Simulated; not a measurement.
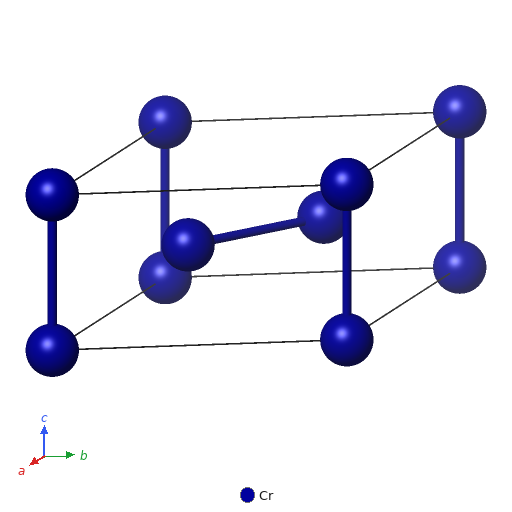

System: Cr, space group P6/mmm (No. 191). The picture shows the conventional cell.

Structure:
```
CELL_PARAMETERS angstrom
4.26209 0.00000 0.00000
-2.13104 3.69108 0.00000
0.00000 0.00000 2.30937
ATOMIC_POSITIONS crystal
Cr 0.00000 0.00000 0.00000
Cr 0.33333 0.66667 0.50000
Cr 0.66667 0.33333 0.50000
```

Method: plane-wave DFT, scalar-relativistic PAW made under PBE with cores redone for the functional, no dispersion; the given relaxed cell is scaled uniformly, energy at zero smearing counts from the unscaled cell, pressure at the given Fermi-Dirac smearing is positive in compression. Level: RPBE, no spin polarisation.

```json
{"setting": "wave cutoff", "value": "420 eV"}
{"setting": "smearing width", "value": "0.1 eV"}
{"setting": "k mesh", "value": "10×10×15"}
```

V(given) is 12.11 Å³/atom.

Describe the result: the energy change per atom and pressure against V/V(given). The V/V(given) takes the values 0.88, 0.92, 0.96, 1.00, 1.04, 1.08, 1.12.

A third-order Birch–Murnaghan fit gives V0 = 12.10 Å³/atom, B0 = 222 GPa and B′ = 4.2. The energy change per atom is 148 meV at V/V(given) 0.88 and 101 meV at 1.12; the lowest computed point is at V/V(given) 1.00 (0 meV), and no other minimum shows. The pressure falls from 37.04 GPa at V/V(given) 0.88 to −19.65 GPa at 1.12, and changes sign near 1.00.

| V/V(given) | energy change per atom (meV) | pressure (GPa) |
| --- | --- | --- |
| 0.88 | 148 | 37.04 |
| 0.92 | 60 | 22.04 |
| 0.96 | 14 | 9.89 |
| 1.00 | 0 | 0.04 |
| 1.04 | 13 | −7.95 |
| 1.08 | 48 | −14.42 |
| 1.12 | 101 | −19.65 |

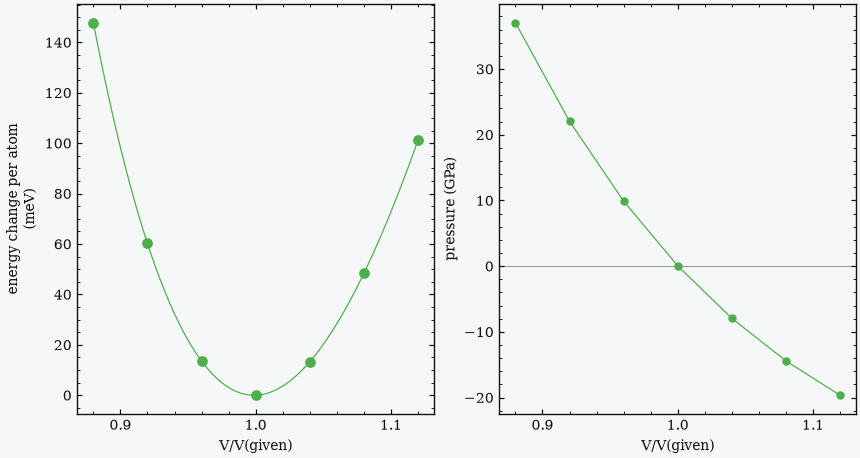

Keep in mind: held non-magnetic: a magnetic state may lie lower.

Time and hardware: 7 timed runs behind this (RPBE equation of state; inputs of 3 atoms) needed 1.2 to 1.8 s of wall time each (median 1.4 s), on 2 threads of Intel Xeon 6975P-C (Granite Rapids). The hosts were shared with other jobs. The program was a development build.
